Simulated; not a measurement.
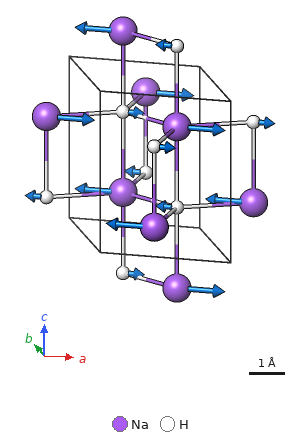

The lowest optical mode of crystalline NaH (a generated structure), space group P6₃/mmc (No. 194), at the zone centre. The blue arrows are the displacements of the atoms (eigenvector over the root of the mass), of arbitrary overall length and sign. The picture is a ball-and-stick view of the cell of the calculation, seen slightly off an axis.

Method: DFT PBE, scalar-relativistic, plane waves, PAW. Set-up: plane-wave cutoff 420 eV; k-point mesh 6 × 6 × 6; occupations fixed; no spin polarisation.

Frequencies are those without the non-analytic (LO–TO) term.

Is the structure stable against all modes at this point?

Answer. Yes: this softest mode has a real frequency, and so have all others here. That speaks for this wave vector alone: the rest of the zone isn't judged here. This is the E₂g mode (doubly degenerate; one member of the set is drawn) at 143 cm⁻¹, the lowest optical level, Raman-active by symmetry. All motion is along a; atoms of one kind move against one another, with no net shift of any sublattice; it mainly bends the H–Na bonds; the kinetic energy is shared as Na 99 %, H 1 %.

Run time: the PBE phonon run behind this needed 69 s of wall time on one thread of Intel Xeon 6975P-C (Granite Rapids), with a peak memory of 0.58 GiB. Launch command: `dft run input.yaml --threads 1 --pin off --max-ram 3072MiB --backend cpu --events-out ev --progress --plain --runs-dir out`. The host was shared, so the time is rough. The program was a development build.
